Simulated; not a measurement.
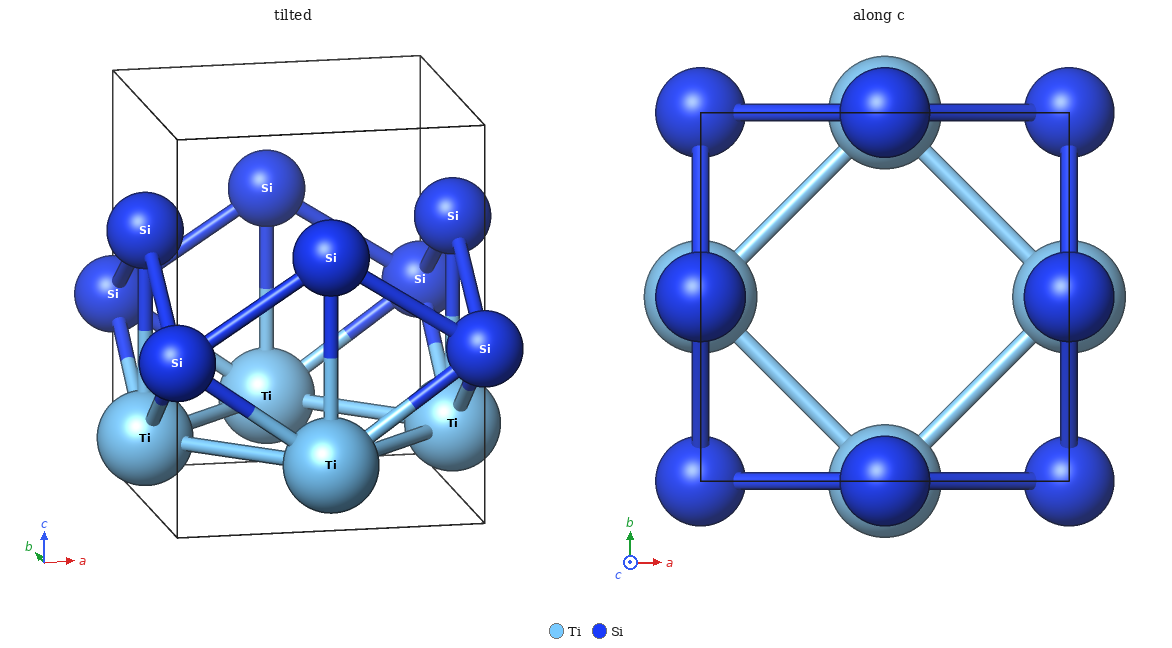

View slightly off an axis and along the c axis, drawn as a ball-and-stick model. Thin lines show the conventional unit cell, with boundary atoms drawn in all their periodic places. Cell: a = 4.12 Å, b = 4.12 Å, c = 5.35 Å, α = 90.00°, β = 90.00°, γ = 90.00°.

The model was built from a random cell made by a generator, so it need not be a real form of the compound. Earlier steps of the study, as a rule a relaxation of our own, may have changed the cell and positions, so they can lie some per cent off the listed ones. It went into a calculation with the program.

### What can be read from this drawing?

Its composition is Ti2Si3. It is primitive tetragonal, space group P4mm (No. 99). It has 5 atoms to the cell (2 Ti, 3 Si). By contacts within bonding range, the coordination numbers are Ti 8 and Si 4 to 8 (mean 5.3).

Theory: DFT PBE, scalar-relativistic, plane waves, PAW. Numerical settings: cutoff 420 eV, a 10×10×8 grid in reciprocal space, Gaussian smearing of 0.1 eV, no spin polarisation.

### Is it conducting or gapped at this level?

No gap: in this calculation bands cross the Fermi level.

### What does a Bader analysis give?

Ti +0.77 e; Si -0.85 to -0.34 e.

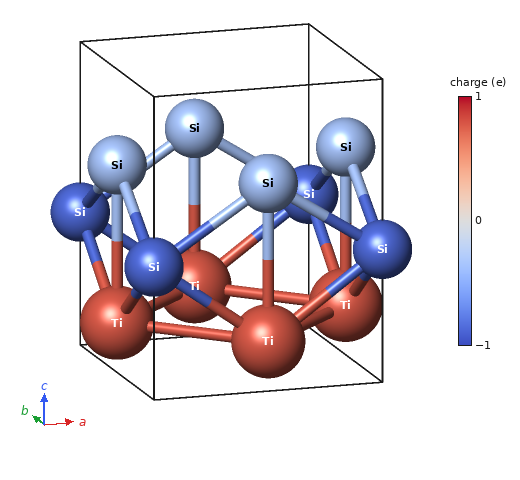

The atoms coloured by those charges. The run's cell of 5 atoms is drawn.

### Is the structure in equilibrium?

Yes. All forces vanish to within 0.01 eV/Å. The pressure is 0.0 GPa, close to zero.

The PBE single point behind this (5 atoms in its input) took 3.5 min of wall time on one thread of Intel Xeon at 2.5 GHz (Skylake/Cascade Lake), with a peak memory of 0.58 GiB. The command was `dft run input.yaml --threads 1 --pin off --max-ram 2560MiB --backend cpu --events-out ev --progress --plain --runs-dir out`. The host was shared, and the program was a development build.
